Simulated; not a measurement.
Input file:

```
crystal:
  lattice:
    - [0.0, 3.02915, 3.02915]
    - [3.02915, 0.0, 3.02915]
    - [3.02915, 3.02915, 0.0]
  atoms:
    - { symbol: In, position: [0.0, 0.0, 0.0] }
    - { symbol: As, position: [0.25, 0.25, 0.25] }
scf:
  occupations: { method: gaussian, width: 0.02 }
output:
  forces: true
  stress: true
  eigenvalues: true
  write_density: true
  write_potential: true
  elf: true
  volumetric_format: npy
hamiltonian:
  xc: r2scan
kpoints:
  mp_grid: { grid: [10, 10, 10] }
basis:
  ecutwfc: 480
relax:
  f_tol: 0.001
  max_steps: 50
```

Command:

```sh
dft run input.yaml --threads 4 --pin off --max-ram 9216MiB --backend cpu --events-out ev --progress --plain --runs-dir out
```

Below, planes, directions and counts refer to the conventional cell (a = 6.06 Å, b = 6.06 Å, c = 6.06 Å, α = 90.00°, β = 90.00°, γ = 90.00°).

Space group F-43m; a generated structure, not necessarily the stable one; the program warned that the cutoff is below the recommended one.

The calculation used DFT r2SCAN, scalar-relativistic, plane waves, PAW.

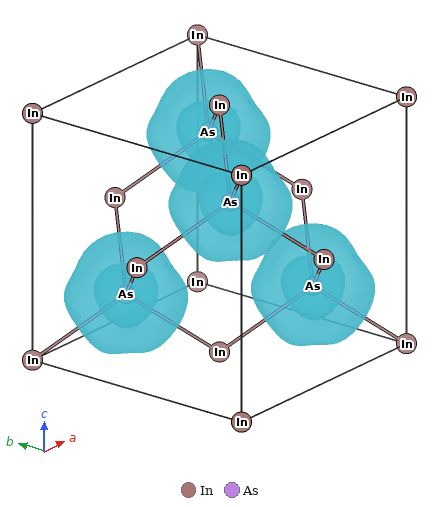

InAs. Isosurface of the electron localisation function at 0.6 (cyan), seen at an oblique angle. Core shells and regions of very low density are left out. Sticks mark near contacts.

In a PAW calculation such maps are meaningful between the atoms, not at the nuclei.

Question: What do the ELF domains correspond to?

Answer: The surface consists of four regions wrapped around As (the valence shell of each), counted in one cell of 8 atoms. Regions shared between cells count once. Along the contacts the grid gives the following. In–As (2.62 Å): the ELF peaks at about 0.75 between the atoms: localised, covalent bonding.

The r2SCAN relaxation behind this (2 atoms in its input) took 9.3 s of wall time on 4 threads of Arm Neoverse N1, with a peak memory of 0.57 GiB. The host was shared with other jobs. The program was a development build.
